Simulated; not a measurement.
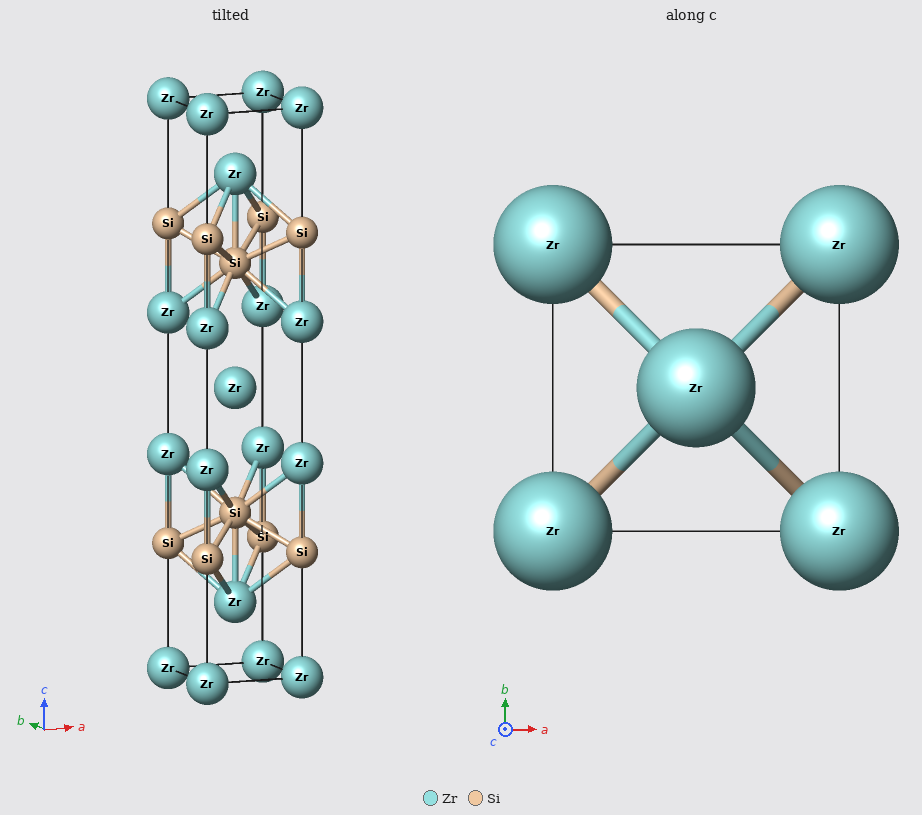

Crystal structure, ball-and-stick style, seen slightly off an axis and along the c axis. Thin lines show the conventional unit cell, with boundary atoms drawn in all their periodic places. Cell: a = 3.25 Å, b = 3.25 Å, c = 18.32 Å, α = 90.00°, β = 90.00°, γ = 90.00°.

The structure comes from a random cell made by a generator, so it need not be a real form of the compound. Earlier steps of the study may have refined or changed the cell and positions. It was the input of a calculation with the program.

> What structure is drawn here?

Chemical formula Zr$_{3}$Si$_{2}$. Its lattice is body-centred tetragonal, its space group I4/mmm (No. 139). In the cell are 6 Zr, 4 Si, which makes 2 formula units. Counting contacts within bonding distance, the coordination numbers are Zr 0 to 5 (mean 3.3) and Si 9. Some metal-metal contacts may not be counted.

Computational set-up: DFT PBE, scalar-relativistic, plane waves, PAW, plane-wave cutoff 420 eV, k-points about 0.16 Å⁻¹ apart, Gaussian smearing of 0.1 eV, no spin polarisation.

> Is the electronic structure metallic or gapped?

No gap: in this calculation bands cross the Fermi level.

> Predict the Bader charges.

Zr +0.12 to +0.57 e; Si -0.63 e.

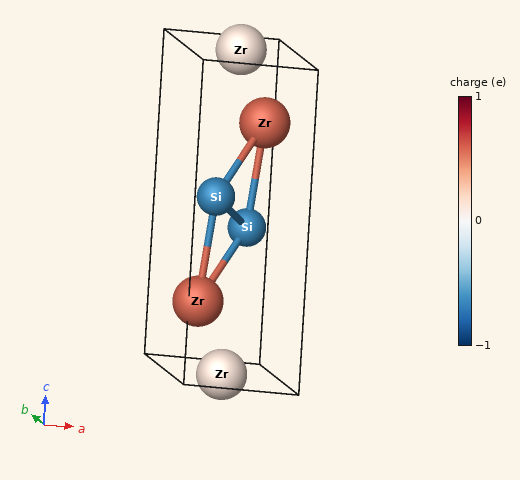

The atoms coloured by those charges. The run's cell of 5 atoms is drawn in a reduced setting, so axes and origin can differ from the first picture.

> Has the structure come to rest?

Yes. All forces vanish to within 0.01 eV/Å. The pressure is 0.0 GPa, close to zero.

Cost: the PBE single point behind this (5 atoms in its input) took 5.5 min of wall time on one thread of Intel Xeon at 2.5 GHz (Skylake/Cascade Lake), with a peak memory of 1.2 GiB. The command was `dft run input.yaml --threads 1 --pin off --max-ram 2560MiB --backend cpu --events-out ev --progress --plain --runs-dir out`. The host was shared, so the time is rough. The program was a development build.
